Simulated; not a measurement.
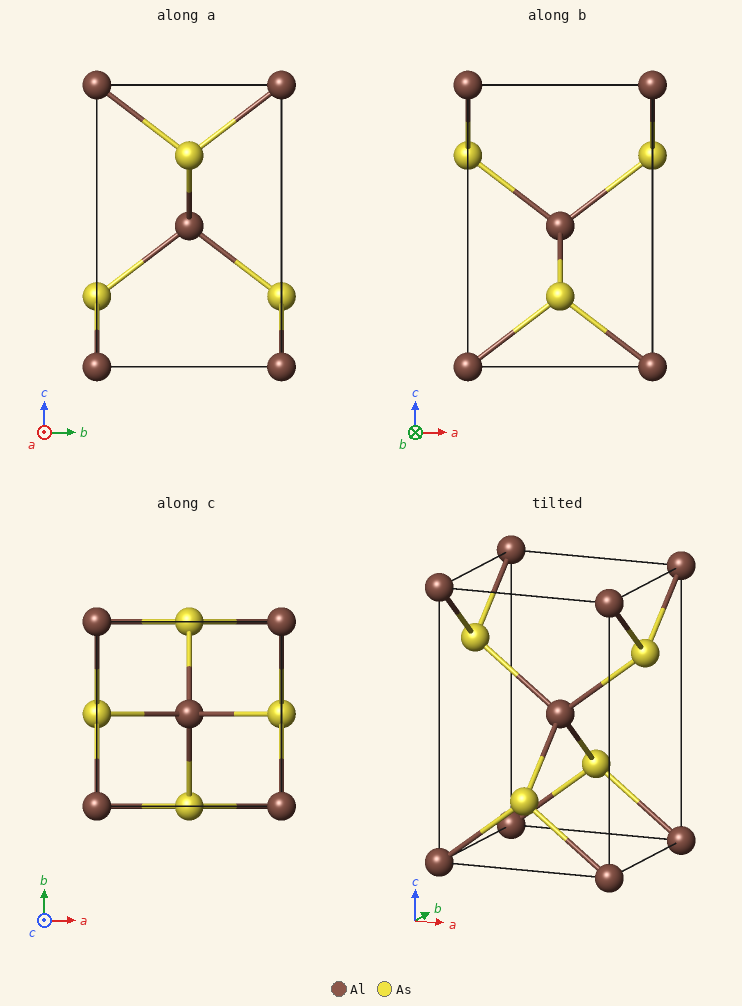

A ball-and-stick rendering, viewed along the a axis, along the b axis, along the c axis and slightly off an axis. One conventional unit cell is framed, with atoms on its boundary repeated.

Lattice parameters: a = 3.8543 Å, b = 3.8543 Å, c = 5.8848 Å, α = 90.000°, β = 90.000°, γ = 90.000°.

Q: Transcribe the picture into a CIF with its space group and independent sites.

A:
```cif
data_structure
_symmetry_space_group_name_H-M 'I -4 m 2'
_symmetry_Int_Tables_number 119
_cell_length_a 3.8543
_cell_length_b 3.8543
_cell_length_c 5.8848
_cell_angle_alpha 90.000
_cell_angle_beta 90.000
_cell_angle_gamma 90.000
_cell_volume 87.42
loop_
_atom_site_label
_atom_site_type_symbol
_atom_site_symmetry_multiplicity
_atom_site_Wyckoff_symbol
_atom_site_fract_x
_atom_site_fract_y
_atom_site_fract_z
_atom_site_occupancy
Al1 Al 2 a 0.0000 0.0000 0.0000 1
As1 As 2 d 0.5000 0.0000 0.2500 1
```

The initial geometry was a structure type filled with these elements by a generator (whether the compound takes this form wasn't checked). The cell was then strained or its atoms displaced on purpose. It went into a calculation with the program.

The r2SCAN single point behind this (2 atoms in its input) took 3.7 s on 2 threads of AMD EPYC 7R13 (Zen 3), with a peak memory of 0.49 GiB. The command was `dft run input.yaml --threads 2 --pin off --max-ram 29491MiB --backend cpu --events-out ev --progress --plain --runs-dir out`. The host was shared, and the program was a development build.
